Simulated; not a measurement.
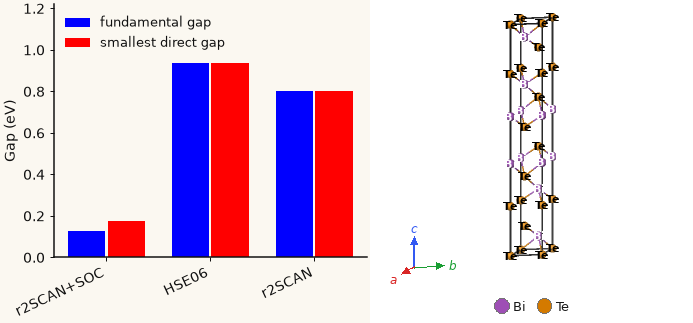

Gaps of Bi2Te3, space group R-3m (No. 166), 5 atoms in the cell, tetradymite type, epitaxial (xy) strain −1.0%, at several levels of theory on one cell (plane waves and PAW; edges over the mesh and the special points).

**How does the gap depend on the level, and does its kind change?**

In rising order: r2SCAN+SOC 0.13 eV, r2SCAN 0.80 eV and HSE06 0.94 eV. It is direct in HSE06 and r2SCAN and indirect in the others.

Time and hardware: 3 timed runs behind this needed 19 to 64 s of wall time each, on 2 threads of AMD EPYC 7R13 (Zen 3), plus one NVIDIA H100 GPU for 2 of the runs. Shared hosts; development build.
